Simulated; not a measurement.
# What a change does: single-point calculation on Cu

System: Cu (Im-3m, 1 atom in the cell).
Method of run 1: DFT PBE, scalar-relativistic, plane waves, PAW, no spin polarisation.

The structure was built on a prototype by a generator; it need not be a known phase. Text and figures count atoms from 1; the logs count them from 0 in places.

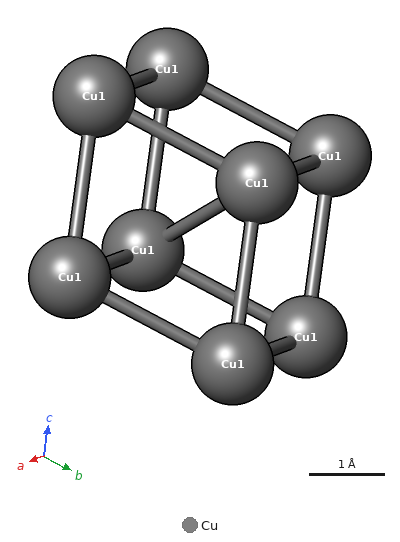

**Figure 1.** The input geometry (ball-and-stick view of the cell of the calculation, seen slightly off an axis; atoms are numbered from 1 in the order of the input).

### Input, run 1
```yaml
crystal:
  lattice:
    - [-1.4411503904, 1.4411503904, 1.4411503904]
    - [1.4411503904, -1.4411503904, 1.4411503904]
    - [1.4411503904, 1.4411503904, -1.4411503904]
  atoms:
    - { symbol: Cu, position: [0.0, 0.0, 0.0] }
basis:
  ecutwfc: 600
  ecutrho_ratio: 5
kpoints:
  mp_grid: { grid: [10, 10, 10] }
hamiltonian:
  xc: pbe
scf:
  occupations: { method: gaussian, width: 0.05 }
output:
  forces: true
  stress: true
  eigenvalues: true
```

Hardware: 4 threads of an x86-64 CPU, shared host.

### Output, shortened to warnings, some set-up lines, iterations and results (run 1)
```
Basis set: ecut = 600 eV, 381 PW (Γ), exchange–correlation on 48×48×48 points (8 copies of the dense FFT grid, shifted against one another)
Symmetry: 48 space group operations
k-points: 47 of 1000
Initial density: superposition of atomic densities (neutral atoms: chi_scale 0, normalization atom), corrected by the library's trained network
[...]
SCF iter   1: F=—  HF=-6625.117859 eV  |F-HF|=—  |Δ(HF+E_count)|=         —  Δρ=2.39e-3  dr2=3.00e-4  ethr=1.77e-3  ⟨swp⟩=5.4  Hψ=3318  notcnv=0
SCF iter   2: F=—  HF=-6625.117859 eV  |F-HF|=—  |Δ(HF+E_count)|=   2.00e-7  Δρ=9.70e-4  dr2=2.86e-5  ethr=1.58e-6  ⟨swp⟩=2.1  Hψ=1319  notcnv=0
SCF iter   3: F=—  HF=-6625.117866 eV  |F-HF|=—  |Δ(HF+E_count)|=   7.38e-6  Δρ=3.77e-4  dr2=3.51e-6  ethr=1.51e-7  ⟨swp⟩=2.0  Hψ=981  notcnv=0
SCF iter   4: F=-6625.117870 eV  HF=-6625.117870 eV  |F-HF|=1.98e-8  |Δ(HF+E_count)|=   3.17e-6  Δρ=2.45e-5  dr2=2.70e-8  ethr=1.85e-8  ⟨swp⟩=2.0  Hψ=896  notcnv=0
SCF iter   5: F=-6625.117870 eV  HF=-6625.117870 eV  |F-HF|=3.07e-10  |Δ(HF+E_count)|=   2.36e-8  Δρ=1.99e-6  dr2=1.15e-10  ethr=1.42e-10  ⟨swp⟩=2.6  Hψ=1105  notcnv=0
SCF iter   6: F=-6625.117870 eV  HF=-6625.117870 eV  |F-HF|=9.09e-13  |Δ(HF+E_count)|=  1.23e-10  Δρ=2.62e-7  dr2=1.24e-12  ethr=1.00e-12  ⟨swp⟩=1.9  Hψ=2160  notcnv=0
SCF 1 converged in 6 iterations: F = -6625.117870 eV  dr2 = 1.24e-12
SCF converged after 6 iterations
Free energy (F): -6625.117870 eV
Harris-Foulkes:  -6625.117870 eV  (|F-HF|=9.09e-13)
Internal energy: -6625.116784 eV  (E = F + TS)
E sigma→0 (E₀):  -6625.117327 eV
Entropy (-TS):   -0.001086 eV (-1.086 meV/atom)
Fermi energy:    16.494118 eV
--- Per-component energies (eV) ---
  E_band       = -364.607054
  E_kinetic    = 299.608209
  E_local      = -4075.163208  (includes V_loc(G=0)·N_el)
  E_nonlocal   = 390.726488
  E_hartree    = 1794.420040
  E_xc         = -89.419446
  E_vxc        = -115.386795  (∫ρ·V_xc dr)
  E_paw        = -1663.583309  (= ΣΔE_a)
  E_vpaw       = -453.231894  (= ΣTr[D̂ρ^β])
  E_aug_tail   = 0.000074  (compensation charges beyond the density's cutoff)
  E_ewald      = -3281.705631
  E_smearing   = -0.001086  (= −TS)
  E_closure    = 0.000000  (closes the sum)
  Σ components = -6625.117870   (vs F -6625.117870, Δ=0.00e0)
--- Forces (eV/Å), atoms counted from 1 ---
  atom   1  Cu    -0.00000000     0.00000000    -0.00000000
  max |Σ_I F_I| component: 1.25e-31 eV/Å
--- Stress (GPa, compression-positive) ---
        0.066852       0.000000       0.000000
        0.000000       0.066852       0.000000
        0.000000      -0.000000       0.066852
  P = ⅓ Tr σ = 0.0669 GPa (0.669 kbar)
```

Run 2 used a changed input.

### The two runs side by side

| quantity | run 1 | run 2 |
| --- | --- | --- |
| outcome | converged | converged |
| free energy per atom (eV) | −6625.1179 | −6624.1170 |
| energy per atom, smearing taken to zero (eV) | −6625.1173 | −6624.1165 |
| gap on the mesh (eV) | 0.00 | 0.00 |
| pressure (GPa) | 0.07 | 0.54 |
| largest force (eV/Å) | 0.000 | 0.000 |
| SCF iterations | 6 | 19 |
| irreducible k-points | 47 | 47 |
| plane waves at Γ | 381 | 381 |

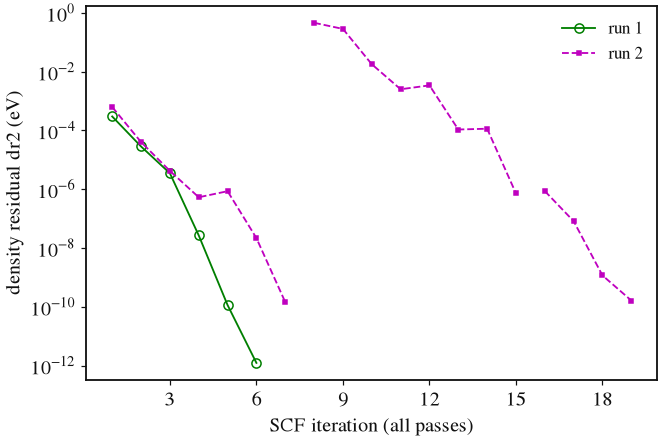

**Figure 2.** Convergence of the two runs: density residual dr2 against the SCF iteration. A break in a curve parts two SCF passes. Run 1 takes 6 iterations in all, and run 2 takes 19.

What was changed in the input?

The change (lines with − go, lines with + come):
```diff
-  xc: pbe
+  xc: hse06
```

The total energies belong to different methods, so their difference says nothing on which is more stable or more accurate. The pressure goes from 0.07 to 0.54 GPa. The functional changes from PBE to HSE06. The SCF takes 19 iterations against 6.

### Output, shortened to warnings, some set-up lines, iterations and results (run 2)
```
Warning: output.stress: scf.convergence.dr2_threshold = 1e-7 eV (the SCF's general default) is looser than the 1e-10 eV advised for a printed stress (1e-10 eV for each atom of the cell: 1). What an SCF threshold leaves in a stress goes as its square root, and in the free energy as the threshold itself, and one threshold admits the most on a small cell: of the crystals measured, under no hybrid …
Warning: output.stress: scf.exx.energy_threshold = 1e-6 eV is looser than the 1e-8 eV advised for a stress under a hybrid functional (1e-8 eV for each atom of the cell: 1). Every SCF of the exchange loop can meet its threshold on dr2 while the loop round them stops early: no threshold on dr2 bounds what that leaves in the stress. Set scf.exx.energy_threshold to 1e-8 eV or tighter. The threshold …
Basis set: ecut = 600 eV, 381 PW (Γ), exchange–correlation on 48×48×48 points (8 copies of the dense FFT grid, shifted against one another)
Symmetry: 48 space group operations
k-points: 47 of 1000
Initial density: superposition of atomic densities (neutral atoms: chi_scale 0, normalization atom), corrected by the library's trained network
[...]
SCF iter   1: F=—  HF=-6625.118826 eV  |F-HF|=—  |Δ(HF+E_count)|=         —  Δρ=3.28e-3  dr2=6.31e-4  ethr=1.77e-3  ⟨swp⟩=8.1  Hψ=3006  notcnv=0
SCF iter   2: F=—  HF=-6625.118619 eV  |F-HF|=—  |Δ(HF+E_count)|=   2.07e-4  Δρ=1.09e-3  dr2=4.05e-5  ethr=2.18e-7  ⟨swp⟩=2.3  Hψ=2777  notcnv=0
SCF iter   3: F=—  HF=-6625.118626 eV  |F-HF|=—  |Δ(HF+E_count)|=   6.98e-6  Δρ=4.17e-4  dr2=4.22e-6  ethr=2.13e-7  ⟨swp⟩=2.0  Hψ=1106  notcnv=0
SCF iter   4: F=—  HF=-6625.118629 eV  |F-HF|=—  |Δ(HF+E_count)|=   3.78e-6  Δρ=1.31e-4  dr2=5.35e-7  ethr=2.22e-8  ⟨swp⟩=3.1  Hψ=1344  notcnv=0
SCF iter   5: F=—  HF=-6625.118630 eV  |F-HF|=—  |Δ(HF+E_count)|=   4.98e-7  Δρ=1.21e-4  dr2=8.60e-7  ethr=2.82e-9  ⟨swp⟩=3.9  Hψ=1431  notcnv=0
[... 12 lines ...]
SCF iter   1: F=—  HF=-6624.117021 eV  |F-HF|=—  |Δ(HF+E_count)|=         —  Δρ=1.49e-4  dr2=8.69e-7  ethr=1.88e-6  ⟨swp⟩=3.2  Hψ=1458  notcnv=0
SCF iter   2: F=—  HF=-6624.117022 eV  |F-HF|=—  |Δ(HF+E_count)|=   6.73e-7  Δρ=4.87e-5  dr2=8.21e-8  ethr=3.32e-9  ⟨swp⟩=4.0  Hψ=1989  notcnv=0
SCF iter   3: F=—  HF=-6624.117022 eV  |F-HF|=—  |Δ(HF+E_count)|=   2.35e-7  Δρ=7.25e-6  dr2=1.17e-9  ethr=3.39e-10  ⟨swp⟩=3.3  Hψ=1536  notcnv=0
SCF iter   4: F=-6624.117022 eV  HF=-6624.117022 eV  |F-HF|=1.53e-10  |Δ(HF+E_count)|=   1.00e-8  Δρ=1.36e-6  dr2=1.64e-10  ethr=5.83e-12  ⟨swp⟩=4.0  Hψ=1972  notcnv=0
SCF 3 converged in 4 iterations: F = -6624.117022 eV  dr2 = 1.64e-10
  Residual-converged pass: ⟨swp⟩=1.3  Hψ=671  notcnv=0  max |occ|·‖R‖ = 2.3e-6 eV (tolerance 2.4e-6 eV)  dr2=1.64e-10  dr2_onsite=1.06e-10  max |Δocc| = 1.0e-18
hybrid outer 2: dexx = +4.990e-7 eV, tail = 6.35e-8 eV, Δε = 8.19e-3 eV (about 3.59e-4 eV left of the loop's levels)
hybrid SCF converged: 2 outer / 12 inner (+7 warm-up), last move |dexx| = 4.99e-7 eV, tail = 6.35e-8 eV
Stability not checked: this state was not tested for a lower state beside it, because the functional holds exact exchange (a hybrid, or Hartree-Fock), whose exchange loop this test does not read (fock_operator; see scf.lower_state_search)
Free energy (F): -6624.117022 eV
Frozen-core exchange: fock
Harris-Foulkes:  -6624.117022 eV  (|F-HF|=1.53e-10)
Internal energy: -6624.115898 eV  (E = F + TS)
E sigma→0 (E₀):  -6624.116460 eV
Entropy (-TS):   -0.001124 eV (-1.124 meV/atom)
Fermi energy:    16.026165 eV
--- Per-component energies (eV) ---
  E_band       = -421.667927
  E_kinetic    = 300.625373
  E_local      = -4102.229836  (includes V_loc(G=0)·N_el)
  E_nonlocal   = 403.300670
  E_hartree    = 1818.114392
  E_xc         = -71.229104
  E_vxc        = -91.045016  (∫ρ·V_xc dr)
  E_exx        = -108.911504  (= α·E_x^exact, valence–valence)
  E_paw        = -1581.855066  (= ΣΔE_a)
  E_vpaw       = -350.726513  (= ΣTr[D̂ρ^β])
  E_aug_tail   = 0.000074  (compensation charges beyond the density's cutoff)
  E_ewald      = -3281.705631
  E_core_change = -0.225266  (= ΣΔE_core)
  E_smearing   = -0.001124  (= −TS)
  E_closure    = 0.000000  (closes the sum)
  Σ components = -6624.117022   (vs F -6624.117022, Δ=9.09e-13)
--- Forces (eV/Å), atoms counted from 1 ---
  atom   1  Cu     0.00000000     0.00000000     0.00000000
  max |Σ_I F_I| component: 1.54e-30 eV/Å
--- Stress (GPa, compression-positive) ---
        0.543774      -0.000000      -0.000000
        0.000000       0.543774      -0.000000
        0.000000       0.000000       0.543774
  P = ⅓ Tr σ = 0.5438 GPa (5.438 kbar)
```

For run 2: Warnings: the exchange loop's threshold is looser than advised for the stress; the SCF threshold is looser than advised for the printed stress.

Wall-clock times: PBE single point, 0.48 s; HSE06 single point, 27 s. They ran on 4 threads (processor not recorded). The times give a sense of scale, and aren't a controlled comparison. The program was a development build.
